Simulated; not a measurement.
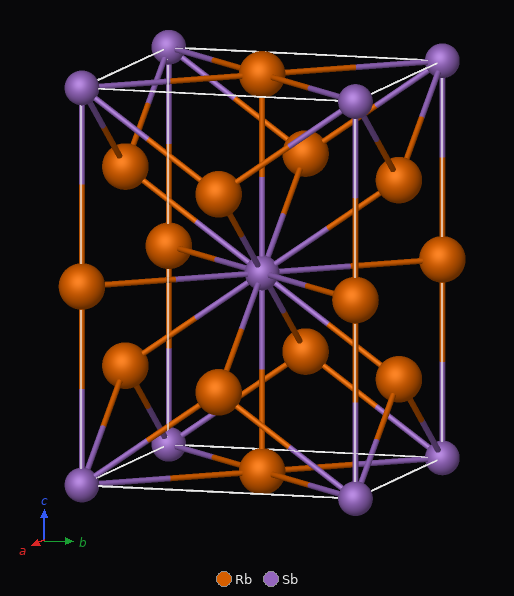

Ball-and-stick representation of a periodic structure, projected slightly off an axis. The frame is the conventional unit cell; atoms at its boundary are shown with their periodic copies.

Rb3Sb, space group Immm (No. 71), a = 6.170 Å, b = 6.326 Å, c = 8.836 Å, α = 90.00°, β = 90.00°, γ = 90.00°. The initial geometry was a structure type filled with these elements by a generator (whether the compound takes this form wasn't checked). The cell was then strained or its atoms displaced on purpose. A calculation with the program used it as input.

This one geometry was computed with an electronic-structure code (DFT, plane waves, PAW) at three levels of theory: HSE06, r2SCAN and PBE. It was relaxed with r2SCAN and then strained.

> How does the band gap change with the level of theory?

PBE: a gap of 0.51 eV, indirect; r2SCAN: a gap of 1.02 eV, indirect; HSE06: a gap of 1.08 eV, indirect.

> Collect the results in a table.

| level | cutoff (eV) | k-mesh of the run's cell | gap (eV) | pressure (GPa) |
| --- | --- | --- | --- | --- |
| HSE06 | 420 | 4×4×4 | 1.08 | 0.2 |
| r2SCAN | 500 | 6×6×6 | 1.02 | 0.0 |
| PBE | 420 | 6×6×6 | 0.51 | 0.5 |

Gaps are taken on the k-mesh, the band path or extra points of each run.

Wall-clock times with 4 atoms in the input: PBE single point, 13 s; r2SCAN single point, 26 s; HSE06 single point, 7.3 min. They ran on 2 threads of Arm Neoverse N1. Launch command: `dft run input.yaml --threads 2 --pin off --max-ram 2211MiB --backend cpu --events-out ev --progress --plain --runs-dir out`. This isn't a like-for-like benchmark. The hosts were shared, and the program was a development build.
